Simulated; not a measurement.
**192-atom supercell of fluorite CaF2**

Wanted: energy, pressure and frontier levels of the defect-free cell (PBEsol, HSE06 and r²SCAN).

Method: density functional theory, PAW datasets, plane waves.

### 1 The starting cell

192 atoms (128 F, 64 Ca); a = 15.334 Å, b = 15.334 Å, c = 15.334 Å, α = 60.00°, β = 60.00°, γ = 60.00°.

Plan of the steps: (2) PBEsol single point at the Γ point alone, on 1 × data-centre GPU with 8 threads; (3) HSE06 single point at the Γ point alone, on 1 × data-centre GPU with 8 threads; (4) r²SCAN single point at the Γ point alone, on 1 × data-centre GPU with 8 threads.

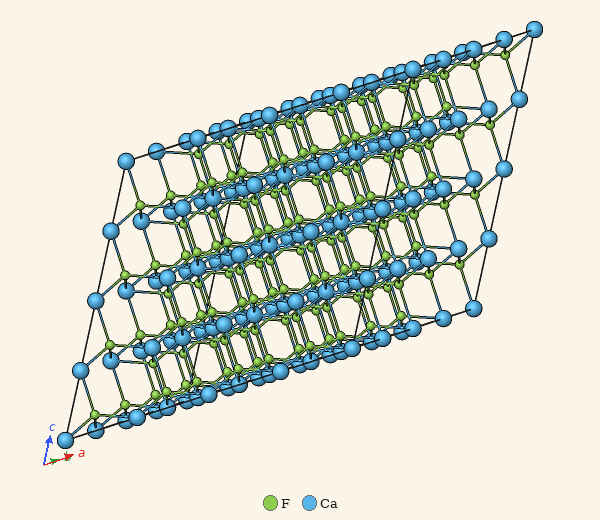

Start, viewed slightly off an axis; fluorine green, calcium blue. Atoms on faces are repeated.

### 2 Single point with PBEsol

The input, in.yaml:

```yaml
crystal:
  lattice:
    - [0.000000, 10.842676, 10.842676]
    - [10.842676, 0.000000, 10.842676]
    - [10.842676, 10.842676, 0.000000]
  atoms:
    - { symbol: F, position: [0.437500, 0.187500, 0.187500] }
    - { symbol: F, position: [0.937500, 0.187500, 0.187500] }
    - { symbol: F, position: [0.187500, 0.437500, 0.437500] }
    - { symbol: F, position: [0.437500, 0.687500, 0.187500] }
    - { symbol: F, position: [0.437500, 0.187500, 0.687500] }
    - { symbol: F, position: [0.687500, 0.437500, 0.437500] }
    - { symbol: F, position: [0.937500, 0.687500, 0.187500] }
    - { symbol: F, position: [0.937500, 0.187500, 0.687500] }
    - { symbol: F, position: [0.187500, 0.937500, 0.437500] }
    - { symbol: F, position: [0.187500, 0.437500, 0.937500] }
    - { symbol: F, position: [0.437500, 0.687500, 0.687500] }
    - { symbol: F, position: [0.687500, 0.937500, 0.437500] }
    - { symbol: F, position: [0.687500, 0.437500, 0.937500] }
    - { symbol: F, position: [0.937500, 0.687500, 0.687500] }
    - { symbol: F, position: [0.187500, 0.937500, 0.937500] }
    - { symbol: F, position: [0.687500, 0.937500, 0.937500] }
    - { symbol: F, position: [0.187500, 0.437500, 0.187500] }
    - { symbol: F, position: [0.437500, 0.187500, 0.437500] }
    - { symbol: F, position: [0.687500, 0.437500, 0.187500] }
    - { symbol: F, position: [0.937500, 0.187500, 0.437500] }
    - { symbol: F, position: [0.187500, 0.937500, 0.187500] }
    - { symbol: F, position: [0.187500, 0.437500, 0.687500] }
    - { symbol: F, position: [0.437500, 0.687500, 0.437500] }
    - { symbol: F, position: [0.687500, 0.937500, 0.187500] }
    - { symbol: F, position: [0.437500, 0.187500, 0.937500] }
    - { symbol: F, position: [0.687500, 0.437500, 0.687500] }
    - { symbol: F, position: [0.937500, 0.687500, 0.437500] }
    - { symbol: F, position: [0.937500, 0.187500, 0.937500] }
    - { symbol: F, position: [0.187500, 0.937500, 0.687500] }
    - { symbol: F, position: [0.437500, 0.687500, 0.937500] }
    - { symbol: F, position: [0.687500, 0.937500, 0.687500] }
    - { symbol: F, position: [0.937500, 0.687500, 0.937500] }
    - { symbol: F, position: [0.187500, 0.187500, 0.437500] }
    - { symbol: F, position: [0.437500, 0.437500, 0.187500] }
    - { symbol: F, position: [0.687500, 0.187500, 0.437500] }
    - { symbol: F, position: [0.937500, 0.437500, 0.187500] }
    - { symbol: F, position: [0.187500, 0.687500, 0.437500] }
    - { symbol: F, position: [0.437500, 0.937500, 0.187500] }
    - { symbol: F, position: [0.187500, 0.187500, 0.937500] }
    - { symbol: F, position: [0.437500, 0.437500, 0.687500] }
    - { symbol: F, position: [0.687500, 0.687500, 0.437500] }
    - { symbol: F, position: [0.937500, 0.937500, 0.187500] }
    - { symbol: F, position: [0.687500, 0.187500, 0.937500] }
    - { symbol: F, position: [0.937500, 0.437500, 0.687500] }
    - { symbol: F, position: [0.187500, 0.687500, 0.937500] }
    - { symbol: F, position: [0.437500, 0.937500, 0.687500] }
    - { symbol: F, position: [0.687500, 0.687500, 0.937500] }
    - { symbol: F, position: [0.937500, 0.937500, 0.687500] }
    - { symbol: F, position: [0.062500, 0.062500, 0.062500] }
    - { symbol: F, position: [0.562500, 0.062500, 0.062500] }
    - { symbol: F, position: [0.062500, 0.562500, 0.062500] }
    - { symbol: F, position: [0.062500, 0.062500, 0.562500] }
    - { symbol: F, position: [0.312500, 0.312500, 0.312500] }
    - { symbol: F, position: [0.562500, 0.562500, 0.062500] }
    - { symbol: F, position: [0.562500, 0.062500, 0.562500] }
    - { symbol: F, position: [0.812500, 0.312500, 0.312500] }
    - { symbol: F, position: [0.062500, 0.562500, 0.562500] }
    - { symbol: F, position: [0.312500, 0.812500, 0.312500] }
    - { symbol: F, position: [0.312500, 0.312500, 0.812500] }
    - { symbol: F, position: [0.562500, 0.562500, 0.562500] }
    - { symbol: F, position: [0.812500, 0.812500, 0.312500] }
    - { symbol: F, position: [0.812500, 0.312500, 0.812500] }
    - { symbol: F, position: [0.312500, 0.812500, 0.812500] }
    - { symbol: F, position: [0.812500, 0.812500, 0.812500] }
    - { symbol: F, position: [0.187500, 0.187500, 0.187500] }
    - { symbol: F, position: [0.687500, 0.187500, 0.187500] }
    - { symbol: F, position: [0.187500, 0.687500, 0.187500] }
    - { symbol: F, position: [0.187500, 0.187500, 0.687500] }
    - { symbol: F, position: [0.437500, 0.437500, 0.437500] }
    - { symbol: F, position: [0.687500, 0.687500, 0.187500] }
    - { symbol: F, position: [0.687500, 0.187500, 0.687500] }
    - { symbol: F, position: [0.937500, 0.437500, 0.437500] }
    - { symbol: F, position: [0.187500, 0.687500, 0.687500] }
    - { symbol: F, position: [0.437500, 0.937500, 0.437500] }
    - { symbol: F, position: [0.437500, 0.437500, 0.937500] }
    - { symbol: F, position: [0.687500, 0.687500, 0.687500] }
    - { symbol: F, position: [0.937500, 0.937500, 0.437500] }
    - { symbol: F, position: [0.937500, 0.437500, 0.937500] }
    - { symbol: F, position: [0.437500, 0.937500, 0.937500] }
    - { symbol: F, position: [0.937500, 0.937500, 0.937500] }
    - { symbol: F, position: [0.062500, 0.062500, 0.312500] }
    - { symbol: F, position: [0.312500, 0.312500, 0.062500] }
    - { symbol: F, position: [0.562500, 0.062500, 0.312500] }
    - { symbol: F, position: [0.812500, 0.312500, 0.062500] }
    - { symbol: F, position: [0.062500, 0.562500, 0.312500] }
    - { symbol: F, position: [0.312500, 0.812500, 0.062500] }
    - { symbol: F, position: [0.062500, 0.062500, 0.812500] }
    - { symbol: F, position: [0.312500, 0.312500, 0.562500] }
    - { symbol: F, position: [0.562500, 0.562500, 0.312500] }
    - { symbol: F, position: [0.812500, 0.812500, 0.062500] }
    - { symbol: F, position: [0.562500, 0.062500, 0.812500] }
    - { symbol: F, position: [0.812500, 0.312500, 0.562500] }
    - { symbol: F, position: [0.062500, 0.562500, 0.812500] }
    - { symbol: F, position: [0.312500, 0.812500, 0.562500] }
    - { symbol: F, position: [0.562500, 0.562500, 0.812500] }
    - { symbol: F, position: [0.812500, 0.812500, 0.562500] }
    - { symbol: F, position: [0.062500, 0.312500, 0.062500] }
    - { symbol: F, position: [0.312500, 0.062500, 0.312500] }
    - { symbol: F, position: [0.562500, 0.312500, 0.062500] }
    - { symbol: F, position: [0.812500, 0.062500, 0.312500] }
    - { symbol: F, position: [0.062500, 0.812500, 0.062500] }
    - { symbol: F, position: [0.062500, 0.312500, 0.562500] }
    - { symbol: F, position: [0.312500, 0.562500, 0.312500] }
    - { symbol: F, position: [0.562500, 0.812500, 0.062500] }
    - { symbol: F, position: [0.312500, 0.062500, 0.812500] }
    - { symbol: F, position: [0.562500, 0.312500, 0.562500] }
    - { symbol: F, position: [0.812500, 0.562500, 0.312500] }
    - { symbol: F, position: [0.812500, 0.062500, 0.812500] }
    - { symbol: F, position: [0.062500, 0.812500, 0.562500] }
    - { symbol: F, position: [0.312500, 0.562500, 0.812500] }
    - { symbol: F, position: [0.562500, 0.812500, 0.562500] }
    - { symbol: F, position: [0.812500, 0.562500, 0.812500] }
    - { symbol: F, position: [0.312500, 0.062500, 0.062500] }
    - { symbol: F, position: [0.812500, 0.062500, 0.062500] }
    - { symbol: F, position: [0.062500, 0.312500, 0.312500] }
    - { symbol: F, position: [0.312500, 0.562500, 0.062500] }
    - { symbol: F, position: [0.312500, 0.062500, 0.562500] }
    - { symbol: F, position: [0.562500, 0.312500, 0.312500] }
    - { symbol: F, position: [0.812500, 0.562500, 0.062500] }
    - { symbol: F, position: [0.812500, 0.062500, 0.562500] }
    - { symbol: F, position: [0.062500, 0.812500, 0.312500] }
    - { symbol: F, position: [0.062500, 0.312500, 0.812500] }
    - { symbol: F, position: [0.312500, 0.562500, 0.562500] }
    - { symbol: F, position: [0.562500, 0.812500, 0.312500] }
    - { symbol: F, position: [0.562500, 0.312500, 0.812500] }
    - { symbol: F, position: [0.812500, 0.562500, 0.562500] }
    - { symbol: F, position: [0.062500, 0.812500, 0.812500] }
    - { symbol: F, position: [0.562500, 0.812500, 0.812500] }
    - { symbol: Ca, position: [0.000000, 0.000000, 0.000000] }
    - { symbol: Ca, position: [0.500000, 0.000000, 0.000000] }
    - { symbol: Ca, position: [0.000000, 0.500000, 0.000000] }
    - { symbol: Ca, position: [0.000000, 0.000000, 0.500000] }
    - { symbol: Ca, position: [0.250000, 0.250000, 0.250000] }
    - { symbol: Ca, position: [0.500000, 0.500000, 0.000000] }
    - { symbol: Ca, position: [0.500000, 0.000000, 0.500000] }
    - { symbol: Ca, position: [0.750000, 0.250000, 0.250000] }
    - { symbol: Ca, position: [0.000000, 0.500000, 0.500000] }
    - { symbol: Ca, position: [0.250000, 0.750000, 0.250000] }
    - { symbol: Ca, position: [0.250000, 0.250000, 0.750000] }
    - { symbol: Ca, position: [0.500000, 0.500000, 0.500000] }
    - { symbol: Ca, position: [0.750000, 0.750000, 0.250000] }
    - { symbol: Ca, position: [0.750000, 0.250000, 0.750000] }
    - { symbol: Ca, position: [0.250000, 0.750000, 0.750000] }
    - { symbol: Ca, position: [0.750000, 0.750000, 0.750000] }
    - { symbol: Ca, position: [0.000000, 0.000000, 0.250000] }
    - { symbol: Ca, position: [0.250000, 0.250000, 0.000000] }
    - { symbol: Ca, position: [0.500000, 0.000000, 0.250000] }
    - { symbol: Ca, position: [0.750000, 0.250000, 0.000000] }
    - { symbol: Ca, position: [0.000000, 0.500000, 0.250000] }
    - { symbol: Ca, position: [0.250000, 0.750000, 0.000000] }
    - { symbol: Ca, position: [0.000000, 0.000000, 0.750000] }
    - { symbol: Ca, position: [0.250000, 0.250000, 0.500000] }
    - { symbol: Ca, position: [0.500000, 0.500000, 0.250000] }
    - { symbol: Ca, position: [0.750000, 0.750000, 0.000000] }
    - { symbol: Ca, position: [0.500000, 0.000000, 0.750000] }
    - { symbol: Ca, position: [0.750000, 0.250000, 0.500000] }
    - { symbol: Ca, position: [0.000000, 0.500000, 0.750000] }
    - { symbol: Ca, position: [0.250000, 0.750000, 0.500000] }
    - { symbol: Ca, position: [0.500000, 0.500000, 0.750000] }
    - { symbol: Ca, position: [0.750000, 0.750000, 0.500000] }
    - { symbol: Ca, position: [0.000000, 0.250000, 0.000000] }
    - { symbol: Ca, position: [0.250000, 0.000000, 0.250000] }
    - { symbol: Ca, position: [0.500000, 0.250000, 0.000000] }
    - { symbol: Ca, position: [0.750000, 0.000000, 0.250000] }
    - { symbol: Ca, position: [0.000000, 0.750000, 0.000000] }
    - { symbol: Ca, position: [0.000000, 0.250000, 0.500000] }
    - { symbol: Ca, position: [0.250000, 0.500000, 0.250000] }
    - { symbol: Ca, position: [0.500000, 0.750000, 0.000000] }
    - { symbol: Ca, position: [0.250000, 0.000000, 0.750000] }
    - { symbol: Ca, position: [0.500000, 0.250000, 0.500000] }
    - { symbol: Ca, position: [0.750000, 0.500000, 0.250000] }
    - { symbol: Ca, position: [0.750000, 0.000000, 0.750000] }
    - { symbol: Ca, position: [0.000000, 0.750000, 0.500000] }
    - { symbol: Ca, position: [0.250000, 0.500000, 0.750000] }
    - { symbol: Ca, position: [0.500000, 0.750000, 0.500000] }
    - { symbol: Ca, position: [0.750000, 0.500000, 0.750000] }
    - { symbol: Ca, position: [0.250000, 0.000000, 0.000000] }
    - { symbol: Ca, position: [0.750000, 0.000000, 0.000000] }
    - { symbol: Ca, position: [0.000000, 0.250000, 0.250000] }
    - { symbol: Ca, position: [0.250000, 0.500000, 0.000000] }
    - { symbol: Ca, position: [0.250000, 0.000000, 0.500000] }
    - { symbol: Ca, position: [0.500000, 0.250000, 0.250000] }
    - { symbol: Ca, position: [0.750000, 0.500000, 0.000000] }
    - { symbol: Ca, position: [0.750000, 0.000000, 0.500000] }
    - { symbol: Ca, position: [0.000000, 0.750000, 0.250000] }
    - { symbol: Ca, position: [0.000000, 0.250000, 0.750000] }
    - { symbol: Ca, position: [0.250000, 0.500000, 0.500000] }
    - { symbol: Ca, position: [0.500000, 0.750000, 0.250000] }
    - { symbol: Ca, position: [0.500000, 0.250000, 0.750000] }
    - { symbol: Ca, position: [0.750000, 0.500000, 0.500000] }
    - { symbol: Ca, position: [0.000000, 0.750000, 0.750000] }
    - { symbol: Ca, position: [0.500000, 0.750000, 0.750000] }
kpoints:
  mp_grid: { grid: [1, 1, 1] }
hamiltonian:
  xc: pbesol
scf:
  occupations: { method: fermi_dirac, width: 0.01 }
output:
  forces: true
  eigenvalues: true
  stress: true
  populations: true
  eigenstates: { kpoints: [[0, 0, 0]], e_range: [-6.0, 6.0], localisation: true }
```

The log of this run was not kept. Its report gave:

```
                   item            value
            plane waves            49805
               k points                1
                  bands              960
              electrons             1536
         SCF iterations                7
       free energy (eV)     -217656.7789
E at zero smearing (eV)     -217656.7789
      Fermi energy (eV)            7.057
   largest force (eV/Å)  0.000 on atom 1
         pressure (GPa)            -0.04
```

Wall time 10 s (1 × data-centre GPU with 8 threads, shared host); peak host memory 3.4 GiB.

Spacing of the frontier levels at the Γ point alone: 7.24 eV (3.429 to 10.674 eV).

The states next to the gap (eigenstates.tsv), from the top filled level:

```csv
level (eV),spin,filling,atoms sharing it,main element,its share,largest atom
-0.09,both,2.00,105.5,F,0.99,–
-0.09,both,2.00,107.7,F,0.99,–
-0.09,both,2.00,108.0,F,0.99,–
-0.09,both,2.00,115.2,F,0.99,–
0.00,both,2.00,130.5,F,0.99,–
0.00,both,2.00,130.5,F,0.99,–
0.00,both,2.00,130.6,F,0.99,–
7.24,both,0.00,183.5,F,0.77,–
```

[end of part 1 of 3]
